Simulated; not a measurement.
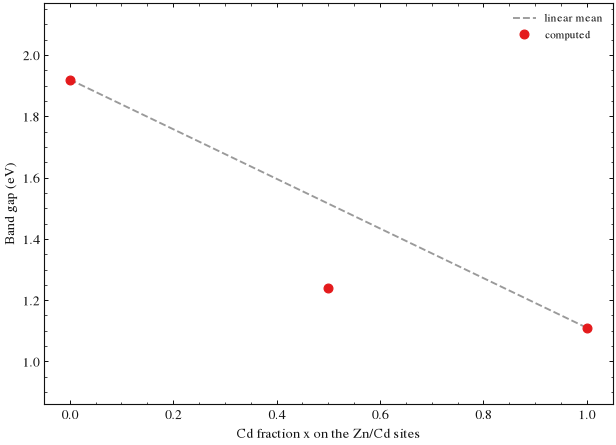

Band gap against composition for ordered alloys between ZnSe (x = 0) and CdSe (x = 1) on the wurtzite lattice, each cell relaxed with r2SCAN. Gaps are the smallest over the k points computed, and direct or indirect in the zone of each ordered cell. Method: r2SCAN, built-in PAW set, no spin polarisation, no spin-orbit coupling.

How large is the bowing?

Answer. With b = (linear mean − gap)/[x(1 − x)], the cells give 1.1 eV for ZnCdSe$_{2}$ (P3m1).

| cell | x | atoms | space group | volume (Å³/atom) | gap (eV) | kind |
| --- | --- | --- | --- | --- | --- | --- |
| ZnSe | 0.00 | 4 | P6_3mc | 22.75 | 1.92 | direct |
| ZnCdSe$_{2}$ | 0.50 | 4 | P3m1 | 25.72 | 1.24 | direct |
| CdSe | 1.00 | 4 | P6_3mc | 28.87 | 1.11 | direct |

The end compounds differ by 8.3 % in lattice parameter (cube root of the volume). Small ordered cells aren't random alloys; their gaps depend on the ordering. Spin-orbit coupling is left out, which matters for Se. The PAW data sets were made with another functional. LDA, GGA and most meta-GGA functionals understate gaps. The usual form of ZnSe is zincblende. ZnCdSe$_{2}$: the cell was built by a generator and needn't be a form met in nature.

Cost: 3 timed runs behind this (r2SCAN single point; inputs of 4 atoms) took 19 to 73 s of wall time each, on 2 to 4 threads of Arm Neoverse N1 or Intel Xeon at 2.7 GHz (where recorded). Launch command of the longest: `dft run input.yaml --threads 2 --pin off --max-ram 2211MiB --backend cpu --events-out ev --progress --plain --runs-dir out`. Some hosts were shared with other jobs. The program was a development build.
